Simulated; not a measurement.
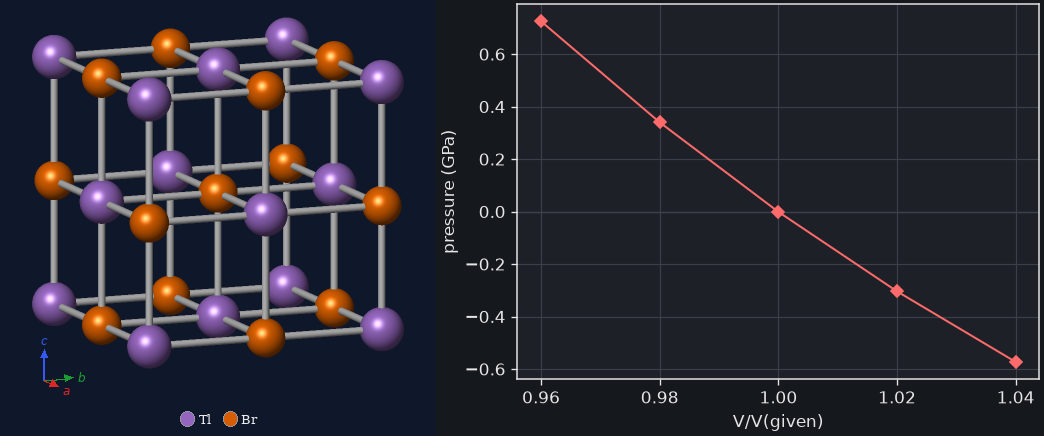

The picture above shows the pressure against V/V(given) for TlBr, space group Fm-3m (No. 225) (cell built by us, not taken from a database). The conventional cell is drawn beside the plot.

Cell as given: a = 4.791 Å, b = 4.791 Å, c = 4.791 Å, α = 60.00°, β = 60.00°, γ = 60.00°; 2 atoms.

Method: periodic Kohn-Sham DFT of a crystal at fixed atoms, scaled to the stated factor times the given cell; pressure positive in compression. Level: PBE, no spin-orbit coupling.

- method: frozen-core PAW
- relativity: scalar
- k mesh: 12×12×12
- occupations: Fermi–Dirac
- smearing width: 0.05 eV
- wave cutoff: 420 eV
- PAW set: soft_2

V(given) is 38.87 Å³/atom.

Question: Read off the course of the pressure.

Answer: It falls from 0.725 GPa at V/V(given) 0.96 to −0.573 GPa at 1.04, and changes sign near 1.00.

Question: What does the calculation give for the volume at zero pressure from a fit of the pressures?

Answer: 38.9 Å³/atom.

Question: What does the calculation give for the bulk modulus from that fit?

Answer: 16.1 GPa.

Limits of the calculation: no spin-orbit coupling on heavy atoms.

Time and hardware: 5 timed runs behind this (inputs of 2 atoms) took 3.8 to 14 s of wall time each (median 4.4 s), on one thread (processor not recorded). Launch command: `dft run input.yaml --threads 1 --pin off --max-ram 2048MiB --backend cpu --events-out ev --progress --plain --runs-dir out`. The program was a development build.
